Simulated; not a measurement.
System: ZnCdS2 (ordered alloy on zincblende lattice), space group R3m, 4 atoms in the primitive cell, relaxed with r2SCAN; a = 3.967 Å, c = 19.698 Å (hexagonal axes). Starting point: PBE, built-in PAW set, no spin polarisation, no spin-orbit coupling, 4×4×4 k mesh, 420 eV cutoff, fixed occupations. Many-body step: G0W0 with empty bands 267, screening cutoff 120 eV and frequency treatment contour deformation.

In PBE the smallest gap over these k points is 1.34 eV, with direct gaps of 1.34 eV at Γ, 2.93 eV at Z and 3.66 eV at F.

> What does G0W0 give?

Over the k points that were corrected, the smallest gap goes from 1.34 eV in PBE (direct at Γ) to 2.25 eV in G0W0 (direct at Γ), a change of +0.91 eV (+68 %). Counted from the valence top, the lowest empty level moves by +0.91 eV at Γ, +1.04 eV at Z and +0.99 eV at F; over the 7 points that were corrected the shifts run from +0.91 to +1.04 eV: a spread of 0.13 eV on a mean of 0.98 eV, so one scissor shift describes this level well. The quasiparticle weight (renormalisation factor) lies between 0.75 and 0.79 for the top filled and first empty levels.

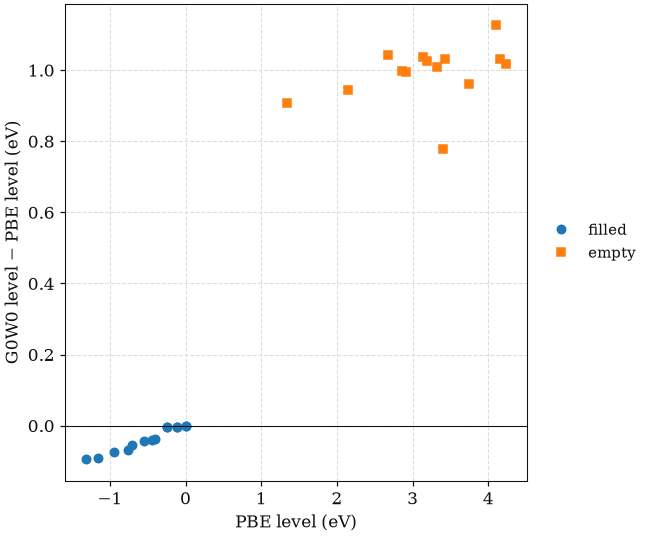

Change of each level from PBE to G0W0 against its PBE energy, both sets counted from their own valence top.

```csv
k point,PBE direct gap (eV),G0W0 direct gap (eV)
Γ,1.34,2.25
Z,2.93,3.97
F,3.66,4.73
```

The k mesh is coarse (spacing up to 0.46 Å⁻¹), so the values aren't converged. The filled d shell of Cd and Zn makes such GW gaps lie low. The cell was built by a generator and needn't be a form met in nature. Bands, cutoffs and mesh are finite, so these values aren't at the basis limit.

Time and hardware: the run behind this (4 atoms in its input) took 9.9 min on 2 threads of Arm Neoverse N1. The command was `dft run input.yaml --threads 2 --pin off --max-ram 2211MiB --backend cpu --events-out ev --progress --plain --runs-dir out`. The host was shared, and the program was a development build.
